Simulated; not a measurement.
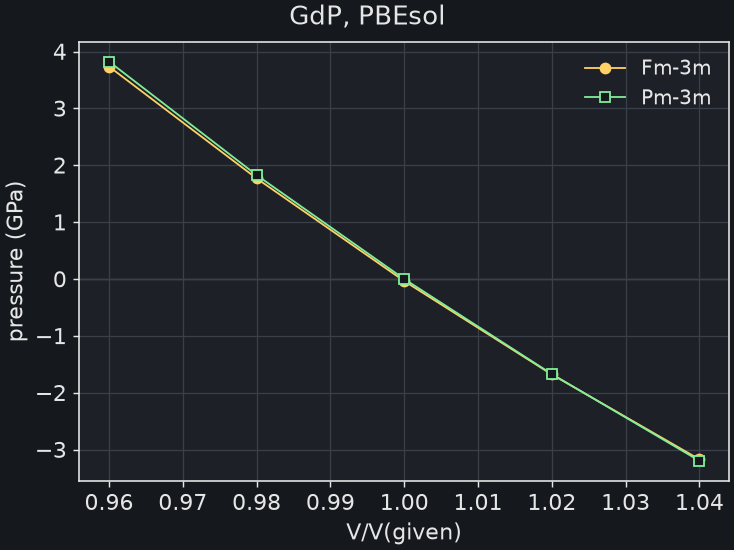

Plotted: pressure against V/V(given), with one curve for each structure, for GdP.

Calculation: plane-wave density functional theory, PAW datasets, Gaussian smearing 0.05 eV: equation of state, the given cell scaled in volume with shape and atoms relaxed at each volume (as far as symmetry leaves them free); third-order Birch-Murnaghan fit. Level: PBEsol, collinear spin.

PAW set soft_2; wave cutoff 420 eV; k mesh 10×10×10; symmetry use detected.

V(given) differs: Fm-3m 22.59 Å³/atom, Pm-3m 20.49 Å³/atom.

Question: For Fm-3m: how does the pressure vary with V/V(given)?

Answer: It falls from 3.736 GPa at V/V(given) 0.96 to −3.172 GPa at 1.04, and changes sign near 1.00.

Question: For Pm-3m: how does the pressure vary with V/V(given)?

Answer: It falls from 3.824 GPa at V/V(given) 0.96 to −3.198 GPa at 1.04, and changes sign near 1.00.

Limits of the calculation: a displaced or strained cell of this compound lies below its relaxed cell (Pm-3m).

Cost: 10 of the runs behind this (inputs of 2 atoms) needed 4.3 to 8.8 s of wall time each (median 5.1 s), on 4 threads (processor not recorded). The program was a development build.
